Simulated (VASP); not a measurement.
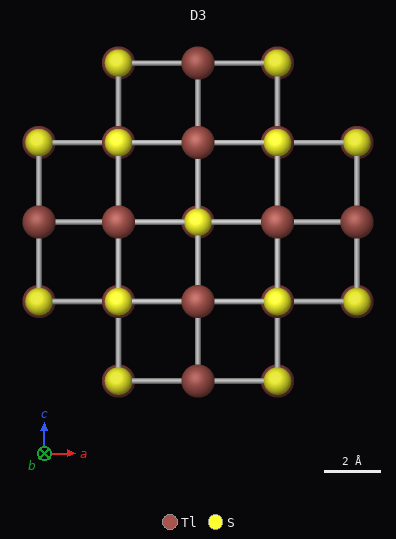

A crystal of TlS (a generated structure, set up in Fm-3m), relaxed (cell and atoms) with several dispersion corrections. The picture shows the result with D3. The picture is a ball-and-stick view of the conventional cell (4 times the calculation's cell), seen along the b axis. Lengths and directions refer to the drawn axes.

Computed with VASP 6.6.1: PBEsol, VASP PAW PBE potentials, recommended. Set-up: plane-wave cutoff 600 eV; k-point mesh 8 × 8 × 8; occupations fermi-dirac; smearing width 0.05 eV; no spin polarisation.

| dispersion correction | volume (Å³/atom) | a (Å) |
| --- | --- | --- |
| D3 | 22.971 | 5.685 |
| D3(BJ) | ? | ? |
| rVV10 | 23.304 | 5.713 |
| none | 23.498 | 5.729 |
| D4 | 22.934 | 5.682 |

Fill in the missing row.

Answer. With D3(BJ) the volume is the smallest of the series, below D4 (22.934). The calculation gives 22.594 Å³/atom (a = 5.654 Å). In order of volume: D3(BJ) < D4 < D3 < rVV10 < none; the spread is 4.0 %.

Timing: 5 timed runs behind this (inputs of 2 atoms) took 55 s to 3.3 min of wall time each (median 62 s), on one MPI rank of Intel Xeon Platinum 8488C (Sapphire Rapids). The hosts were shared, so the times are rough.
